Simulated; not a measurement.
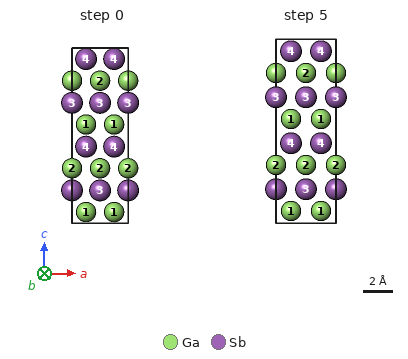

The structure of solid GaSb (a generated structure, set up in Fdd2) (coarse preliminary run) before (left) and after (right) a relaxation, at one scale.

A spheres-only model of the conventional cell (4 times the calculation's cell), seen along the b axis. Lengths and directions refer to the drawn axes.

Theory: DFT PBE, scalar-relativistic, plane waves, PAW. Set-up: plane-wave cutoff 420 eV; k-point mesh 6 × 6 × 6; occupations gaussian; smearing width 0.1 eV; no spin polarisation; cell and atoms relaxed; force threshold 0.04 eV/Å; at most 70 steps.

Question: Summarise the run.

Answer: The energy falls by 140 meV per atom in 3 accepted moves (5 points after the start). The largest force component goes from 1.1 to 0.0097 eV/Å. Pressure: 10.85 GPa at the start and 0.01 GPa at the end. The line search rejected the trial step at point 3 of the run, counted from 0. At 1 point the geometry stayed and the basis and grid were re-selected for the new cell (energy shift of 0.8 meV per atom at most each time). The largest moves relative to the cell, 0.037 Å, are those of Ga1, Ga2, Sb3 and Sb4. Sb4 goes along −c. Largest moves by element: Sb 0.037 Å, Ga 0.037 Å. The drawn cell changes as follows: a 3.942 → 4.210 Å (+6.8 %), b 7.879 → 8.135 Å (+3.3 %), c 12.300 → 12.921 Å (+5.1 %); the volume changes by +15.9 %. Among the contacts that change: Ga1–Sb4 2.511 → 2.710 Å, Ga1–Sb3 2.676 → 2.750 Å. The space group stays Fdd2 (No. 43). Cost: 2.9 min on 1 thread of Intel(R) Xeon(R) Processor @ 2.50GHz (Skylake/Cascade Lake) (shared host), peak memory 0.49 GiB.
